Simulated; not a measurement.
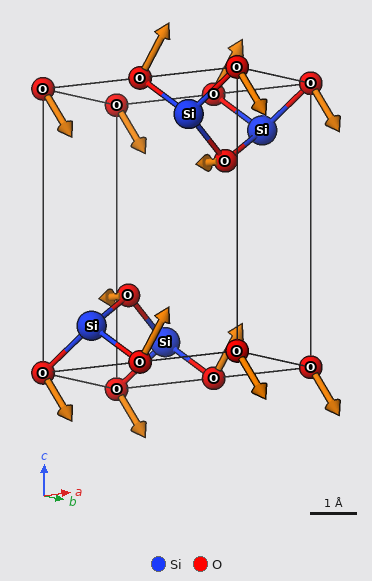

The lowest optical mode of solid SiO₂ (a generated structure), space group Pmma (No. 51), at the zone centre. Displacements are drawn as orange arrows; their common scale and sign are arbitrary. A ball-and-stick model of the cell of the calculation, seen from a free direction.

Theory: DFT PBE, scalar-relativistic, plane waves, PAW.

Input
```yaml
crystal:
  lattice:
    - [5.2889500542, 0.0, 0.0]
    - [0.0, 2.8132849242, 0.0]
    - [0.0, 0.0, 6.3836465838]
  atoms:
    - { symbol: Si, position: [0.75, 0.0, 0.85353026] }
    - { symbol: Si, position: [0.25, 0.0, 0.14646974] }
    - { symbol: O, position: [0.75, 0.5, 0.7176596841] }
    - { symbol: O, position: [0.25, 0.5, 0.2823403159] }
    - { symbol: O, position: [0.0, 0.0, 0.0] }
    - { symbol: O, position: [0.5, 0.0, 0.0] }
basis:
  ecutwfc: 420
kpoints:
  mp_grid: { grid: [4, 8, 4] }
hamiltonian:
  xc: pbe
scf:
  occupations: { method: fixed }
output:
  eigenvalues: true
phonons:
  method: dfpt
  dielectric: true
  rigid_motions: translations
  eigenvectors: true
  qmesh: [1, 4, 1]
  temperatures: { t_max: 1000, t_step: 100 }
  qpath:
    path:
      - [[0.0, 0.0, 0.0], [0.5, 0.0, 0.0], [0.5, 0.5, 0.0], [0.0, 0.5, 0.0], [0.0, 0.0, 0.0], [0.0, 0.0, 0.5], [0.5, 0.0, 0.5], [0.5, 0.5, 0.5], [0.0, 0.5, 0.5], [0.0, 0.0, 0.5]]
      - [[0.5, 0.0, 0.0], [0.5, 0.0, 0.5]]
      - [[0.0, 0.5, 0.0], [0.0, 0.5, 0.5]]
      - [[0.5, 0.5, 0.0], [0.5, 0.5, 0.5]]
    npoints: 8
```

Run as
```bash
dft run input.yaml --threads 1 --pin off --max-ram 2560MiB --backend cpu --events-out ev --progress --plain --runs-dir out
```

Frequencies are those without the non-analytic (LO–TO) term.

Is the structure stable against all modes at this point?

No. This is the B₃u mode at 51i cm⁻¹, the lowest optical level, infrared-active by symmetry. The Si atoms hardly move; the O–Si bond lengths don't change to first order, so for these it is a bending, tilting or sliding motion. The frequency is imaginary, so the structure is unstable against this distortion. Freezing in the drawn pattern lowers the space group from Pmma to Pmc2₁ (No. 26). Its infrared intensity is 0.0083 (D/Å)²/amu.

Time and hardware: the PBE phonon run behind this took 5.9 min of wall time on one thread of Intel Xeon Platinum 8259CL (Skylake/Cascade Lake), with a peak memory of 1 GiB. The host was shared with other jobs. The program was a development build.
